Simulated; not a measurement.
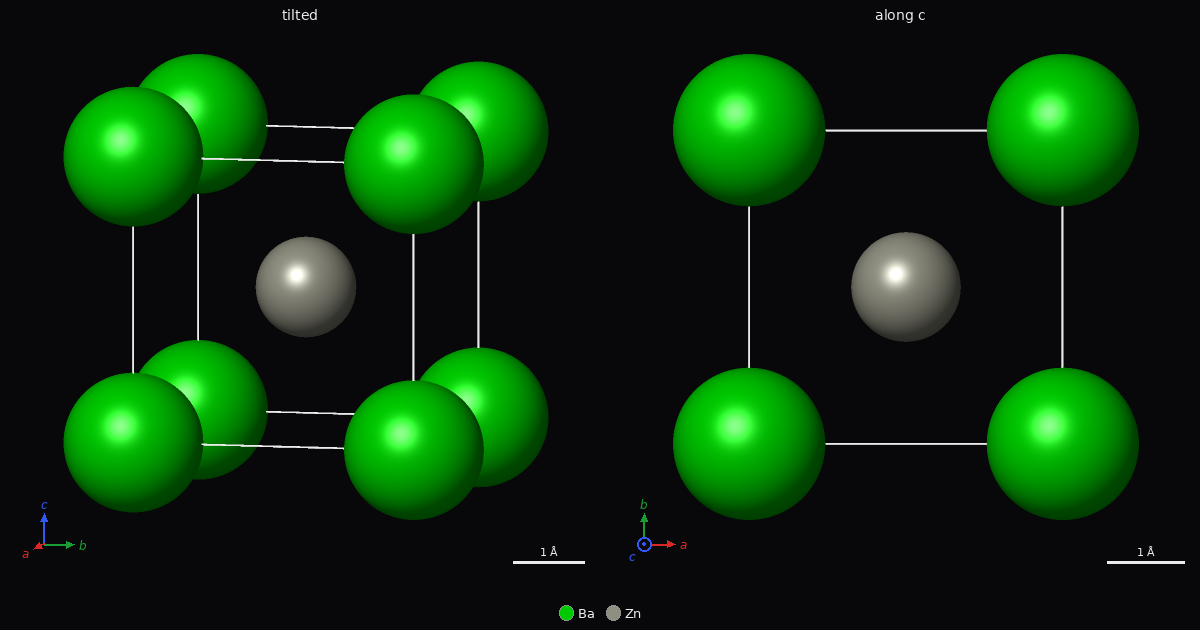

The structure above is drawn in spheres-only style and viewed slightly off an axis and along the c axis. The parallelepiped is the conventional unit cell.

BaZn, caesium chloride (CsCl, B2) type, space group Pm-3m (No. 221), a = 4.099 Å, b = 4.099 Å, c = 4.099 Å, α = 90.00°, β = 90.00°, γ = 90.00°. It goes back to a structure type filled with these elements by a generator (whether the compound takes this form wasn't checked). The cell was then set to another volume. It went into a calculation with the program.

This one geometry was computed with an electronic-structure code (DFT, plane waves, PAW) at five levels of theory: PBE, PBEsol, r2SCAN, LDA and PBE with spin-orbit coupling.

Which level gives the highest pressure at this volume, and what does that say about its equilibrium volume?

Highest: PBE (0.0 GPa), r2SCAN (-0.4 GPa) and PBE with spin-orbit coupling (0.0 GPa), which points to the largest equilibrium volume. Lowest, with the smallest volume: LDA (-2.8 GPa). Levels within 0.5 GPa of each other can't be told apart.

How does the band gap change with the level of theory?

All levels give a metal.

Collect the results in a table.

| level | cutoff (eV) | k-mesh of the run's cell | gap (eV) | pressure (GPa) |
| --- | --- | --- | --- | --- |
| PBE | 420 | 8×8×8 | metal | 0.0 |
| PBEsol | 420 | 8×8×8 | metal | -1.7 |
| r2SCAN | 500 | 8×8×8 | metal | -0.4 |
| LDA | 420 | 8×8×8 | metal | -2.8 |
| PBE with spin-orbit coupling | 420 | 8×8×8 | metal | 0.0 |

Gaps are taken on the k-mesh, the band path or extra points of each run.

Wall time of the runs with 2 atoms in the input: PBE single point, 1.5 s; LDA single point, 1.8 s; PBEsol single point, 1.9 s; r2SCAN single point, 4.3 s; PBE single point with spin-orbit coupling, 14 s. They ran on 2 threads of Arm Neoverse V1. Launch command: `dft run input.yaml --threads 2 --pin off --max-ram 2662MiB --backend cpu --events-out ev --progress --plain --runs-dir out`. This isn't a like-for-like benchmark. The hosts were shared, and the program was a development build.
